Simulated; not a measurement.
The structure in question:

```cif
data_structure
_symmetry_space_group_name_H-M 'P 1'
_symmetry_Int_Tables_number 1
_cell_length_a 3.1934
_cell_length_b 3.1934
_cell_length_c 3.4577
_cell_angle_alpha 90.000
_cell_angle_beta 90.000
_cell_angle_gamma 120.000
_cell_volume 30.54
loop_
_atom_site_label
_atom_site_type_symbol
_atom_site_fract_x
_atom_site_fract_y
_atom_site_fract_z
_atom_site_occupancy
Zr1 Zr 0.00000 0.00000 0.00000 1
B1 B 0.33333 0.66667 0.50000 1
B2 B 0.66667 0.33333 0.50000 1
```

Q: Describe what this structure looks like.

A: Formula: ZrB$_{2}$. Space group: P6/mmm (No. 191). Lattice: primitive hexagonal. It belongs to the family called AlB₂ type. The cell comprises 1 formula unit: 1 Zr, 2 B. Within bonding distance, the neighbour counts come to Zr 18 and B 9. Some metal-metal contacts may not be counted.

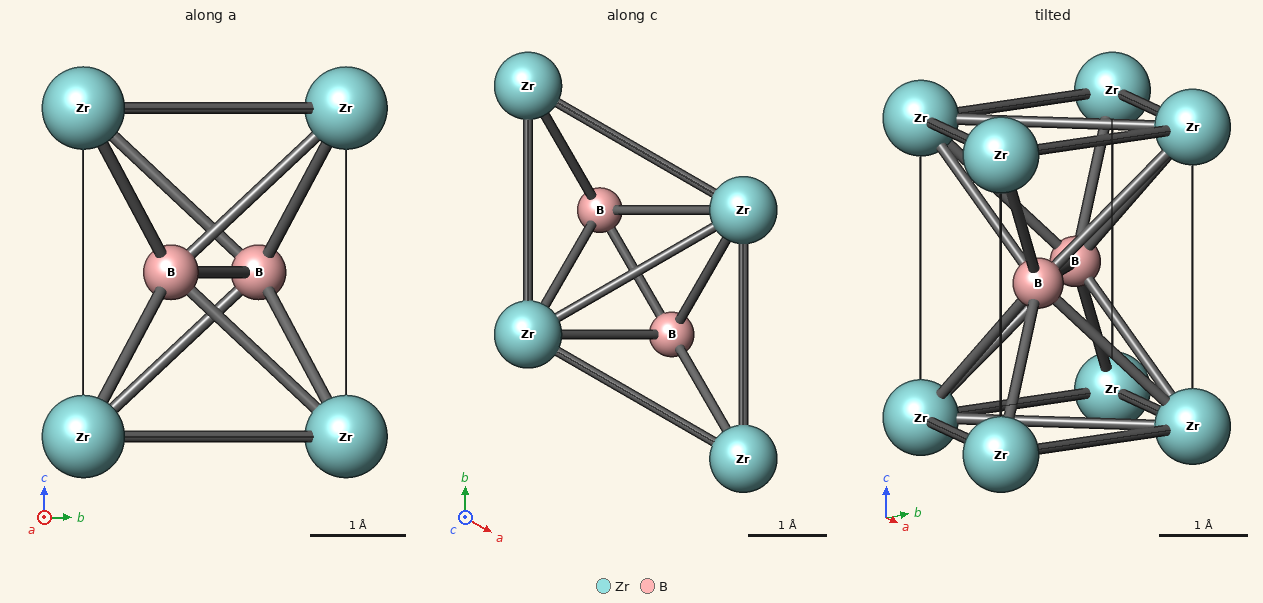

The crystal in a ball-and-stick representation, seen along the a axis, along the c axis and slightly off an axis. One conventional unit cell is framed, with atoms on its boundary repeated. Colours: zirconium light teal, boron pink.

The cell started as a structure type known for this compound. Earlier steps of the study may have refined or changed the cell and positions. It was run through an electronic-structure code as a DFT input.

Timing: the r2SCAN single point behind this (3 atoms in its input) took 79 s (wall time) on 4 threads of AMD EPYC (Zen 3), with a peak memory of 0.93 GiB. Launch command: `dft run input.yaml --threads 4 --pin off --max-ram 9216MiB --backend cpu --events-out ev --progress --plain --runs-dir out`. The host was shared with other jobs. The program was a development build.
